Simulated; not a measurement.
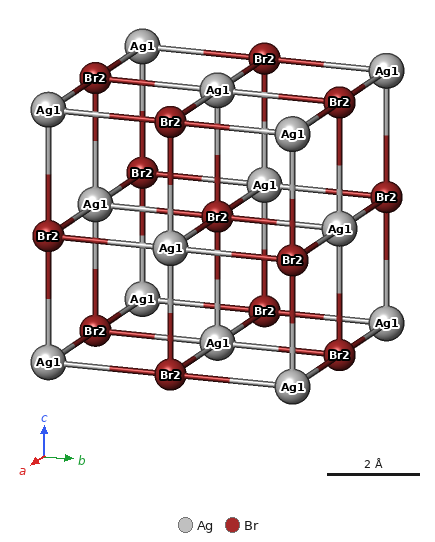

Figure 1. The structure as given in the input (ball-and-stick view of the cell 4 times as large as that of the calculation, set on its symmetry axes, seen slightly off an axis; atoms are numbered from 1 in the order of the input).

**Two runs on AgBr**

System: AgBr (2 atoms in the cell).
Method of run 1: DFT, PBE, plane waves, PAW, Ueff = 3 eV on Ag d, no spin polarisation.

The structure is a generated one, with these elements put on the sites of a known structure type; it need not be a known phase. Text and figures count atoms from 1; the logs count them from 0 in places.

## Input file, run 1
```yaml
crystal:
  lattice:
    - [0.0, 2.847029, 2.847029]
    - [2.847029, 0.0, 2.847029]
    - [2.847029, 2.847029, 0.0]
  atoms:
    - { symbol: Ag, position: [0.0, 0.0, 0.0] }
    - { symbol: Br, position: [0.5, 0.5, 0.5] }
  symmetry: { tolerance: 0.0003 }
kpoints:
  mp_grid: { grid: [6, 6, 6], shift: [0, 0, 0] }
magnetization:
  spin_polarized: false
scf:
  occupations: { method: fermi_dirac, width: 0.0583 }
hamiltonian:
  pseudopotentials: { kind: paw }
  xc: pbe
  hubbard: { sites: [{ species: Ag, l: d, u_eff: 3.0 }], double_counting: fll }
basis:
  ecutwfc: 420
output:
  forces: true
  stress: true
  eigenvalues: true
  write_density: true
  write_potential: true
  elf: true
  volumetric_format: npy
```

Command:
```bash
dft run input.yaml --threads 1 --pin off --max-ram 2560MiB --backend cpu --events-out ev --progress --plain --runs-dir out
```

Hardware: 1 thread of Arm Neoverse N1, 54 GiB of memory available, shared host.

## Output, shortened to warnings, some set-up lines, iterations and results (run 1)
```
Basis set: ecut = 420 eV, 893 PW (Γ), exchange–correlation on 54×54×54 points (8 copies of the dense FFT grid, shifted against one another)
Symmetry: 48 space group operations
k-points: 16 of 216
Initial density: superposition of atomic densities (chi_scale 0.1, normalization cell, long waves kept (reshape's long-wave potential 0.00 eV rms))
[...]
SCF iter   1: F=—  HF=-10374.641072 eV  |F-HF|=—  |Δ(HF+E_count)|=         —  Δρ=4.40e-2  dr2=1.11e0  ethr=3.10e-3  ⟨swp⟩=5.3  Hψ=1278  notcnv=0
SCF iter   2: F=—  HF=-10374.333703 eV  |F-HF|=—  |Δ(HF+E_count)|=   3.07e-1  Δρ=2.39e-2  dr2=2.16e-1  ethr=3.10e-3  ⟨swp⟩=3.0  Hψ=701  notcnv=0
SCF iter   3: F=—  HF=-10374.267474 eV  |F-HF|=—  |Δ(HF+E_count)|=   6.62e-2  Δρ=4.91e-3  dr2=3.72e-3  ethr=8.31e-4  ⟨swp⟩=2.6  Hψ=608  notcnv=0
SCF iter   4: F=—  HF=-10374.268704 eV  |F-HF|=—  |Δ(HF+E_count)|=   1.23e-3  Δρ=1.37e-3  dr2=6.24e-4  ethr=1.43e-5  ⟨swp⟩=2.0  Hψ=452  notcnv=0
SCF iter   5: F=—  HF=-10374.268585 eV  |F-HF|=—  |Δ(HF+E_count)|=   1.20e-4  Δρ=2.29e-4  dr2=2.97e-5  ethr=2.40e-6  ⟨swp⟩=3.0  Hψ=575  notcnv=0
SCF iter   6: F=—  HF=-10374.268587 eV  |F-HF|=—  |Δ(HF+E_count)|=   1.80e-6  Δρ=7.83e-5  dr2=3.34e-6  ethr=1.14e-7  ⟨swp⟩=2.1  Hψ=408  notcnv=0
SCF iter   7: F=-10374.268586 eV  HF=-10374.268586 eV  |F-HF|=7.09e-8  |Δ(HF+E_count)|=   9.60e-7  Δρ=1.33e-5  dr2=9.66e-8  ethr=3.85e-10  ⟨swp⟩=8.2  Hψ=2027  notcnv=0
SCF 1 converged in 7 iterations: F = -10374.268586 eV  dr2 = 9.66e-8
SCF converged after 7 iterations
Free energy (F): -10374.268586 eV
Harris-Foulkes:  -10374.268586 eV  (|F-HF|=7.09e-8)
Internal energy: -10374.268583 eV  (E = F + TS)
E sigma→0 (E₀):  -10374.268584 eV
Entropy (-TS):   -0.000002 eV (-0.001 meV/atom)
Fermi energy:    8.806761 eV
--- Per-component energies (eV) ---
  E_band       = -366.731380
  E_kinetic    = 662.702192
  E_local      = -3291.481557  (includes V_loc(G=0)·N_el)
  E_nonlocal   = 154.131591
  E_hartree    = 1443.925404
  E_xc         = -447.903760
  E_vxc        = -336.541421  (∫ρ·V_xc dr)
  E_hubbard    = 0.050435  (on-site DFT+U / exact-exchange correction)
  E_vhub       = -14.848230  (the Hubbard potential's part of the band-sum identity)
  E_paw        = -6152.274607  (= ΣΔE_a)
  E_vpaw       = -428.521817  (= ΣTr[D̂ρ^β])
  E_aug_tail   = 0.000326  (compensation charges beyond the density's cutoff)
  E_ewald      = -2743.418607
  E_smearing   = -0.000002  (= −TS)
  E_closure    = 0.000000  (closes the sum)
  Σ components = -10374.268586   (vs F -10374.268586, Δ=0.00e0)
--- Forces (eV/Å), atoms counted from 1 ---
  atom   1  Ag    -0.00000000     0.00000000     0.00000000
  atom   2  Br     0.00000000    -0.00000000    -0.00000000
  max |Σ_I F_I| component: 6.31e-30 eV/Å
--- Stress (GPa, compression-positive) ---
        4.203003       0.000000      -0.000000
        0.000000       4.203003      -0.000000
        0.000000       0.000000       4.203003
  P = ⅓ Tr σ = 4.2030 GPa (42.030 kbar)
Occupation matrices written to [file]
```

The input of run 2 differs as follows (lines with − go, lines with + come):
```diff
-  hubbard: { sites: [{ species: Ag, l: d, u_eff: 3.0 }], double_counting: fll }
-  write_density: true
-  write_potential: true
-  elf: true
-  volumetric_format: npy
```

Predict how the results change.

The total energies belong to different models, so their difference says nothing on which is more stable or more accurate. The pressure goes from 4.20 to 3.66 GPa. The SCF takes 6 iterations against 7. The two runs start from different initial densities, which also moves the count.

## Output, shortened to warnings, some set-up lines, iterations and results (run 2)
```
Basis set: ecut = 420 eV, 893 PW (Γ), exchange–correlation on 54×54×54 points (8 copies of the dense FFT grid, shifted against one another)
Symmetry: 48 space group operations
k-points: 16 of 216
Initial density: superposition of atomic densities (neutral atoms: chi_scale 0, normalization atom), corrected by the library's trained network
[...]
SCF iter   1: F=—  HF=-10374.324794 eV  |F-HF|=—  |Δ(HF+E_count)|=         —  Δρ=4.05e-4  dr2=3.88e-5  ethr=1.77e-3  ⟨swp⟩=5.3  Hψ=1308  notcnv=0
SCF iter   2: F=—  HF=-10374.326468 eV  |F-HF|=—  |Δ(HF+E_count)|=   1.67e-3  Δρ=2.37e-4  dr2=1.23e-5  ethr=1.49e-7  ⟨swp⟩=4.3  Hψ=840  notcnv=0
SCF iter   3: F=—  HF=-10374.326498 eV  |F-HF|=—  |Δ(HF+E_count)|=   3.05e-5  Δρ=1.88e-4  dr2=1.44e-5  ethr=4.72e-8  ⟨swp⟩=2.0  Hψ=481  notcnv=0
SCF iter   4: F=—  HF=-10374.326494 eV  |F-HF|=—  |Δ(HF+E_count)|=   3.90e-6  Δρ=4.23e-5  dr2=3.87e-7  ethr=4.72e-8  ⟨swp⟩=2.2  Hψ=397  notcnv=0
SCF iter   5: F=—  HF=-10374.326496 eV  |F-HF|=—  |Δ(HF+E_count)|=   1.08e-6  Δρ=1.69e-5  dr2=1.10e-7  ethr=1.49e-9  ⟨swp⟩=2.0  Hψ=465  notcnv=0
SCF iter   6: F=-10374.326496 eV  HF=-10374.326496 eV  |F-HF|=1.93e-9  |Δ(HF+E_count)|=   6.16e-8  Δρ=3.20e-6  dr2=3.69e-9  ethr=3.85e-10  ⟨swp⟩=5.1  Hψ=1157  notcnv=0
SCF 1 converged in 6 iterations: F = -10374.326496 eV  dr2 = 3.69e-9
SCF converged after 6 iterations
Free energy (F): -10374.326496 eV
Harris-Foulkes:  -10374.326496 eV  (|F-HF|=1.93e-9)
Internal energy: -10374.326404 eV  (E = F + TS)
E sigma→0 (E₀):  -10374.326450 eV
Entropy (-TS):   -0.000092 eV (-0.046 meV/atom)
Fermi energy:    9.035816 eV
--- Per-component energies (eV) ---
  E_band       = -353.458013
  E_kinetic    = 662.206472
  E_local      = -3289.324229  (includes V_loc(G=0)·N_el)
  E_nonlocal   = 153.887999
  E_hartree    = 1442.179077
  E_xc         = -447.833448
  E_vxc        = -336.461739  (∫ρ·V_xc dr)
  E_paw        = -6152.023993  (= ΣΔE_a)
  E_vpaw       = -428.128759  (= ΣTr[D̂ρ^β])
  E_aug_tail   = 0.000326  (compensation charges beyond the density's cutoff)
  E_ewald      = -2743.418607
  E_smearing   = -0.000092  (= −TS)
  E_closure    = -0.000000  (closes the sum)
  Σ components = -10374.326496   (vs F -10374.326496, Δ=0.00e0)
--- Forces (eV/Å), atoms counted from 1 ---
  atom   1  Ag    -0.00000000     0.00000000    -0.00000000
  atom   2  Br     0.00000000     0.00000000     0.00000000
  max |Σ_I F_I| component: 2.17e-30 eV/Å
--- Stress (GPa, compression-positive) ---
        3.655764       0.000000      -0.000000
        0.000000       3.655764      -0.000000
       -0.000000      -0.000000       3.655764
  P = ⅓ Tr σ = 3.6558 GPa (36.558 kbar)
```

## The two runs side by side

| quantity | run 1 | run 2 |
| --- | --- | --- |
| outcome | converged | converged |
| free energy per atom (eV) | −5187.1343 | −5187.1632 |
| pressure (GPa) | 4.20 | 3.66 |
| largest force (eV/Å) | 0.000 | 0.000 |
| SCF iterations | 7 | 6 |
| irreducible k-points | 16 | 16 |
| plane waves at Γ | 893 | 893 |
| wall time (shared host) | 3.7 s | 1.8 s |
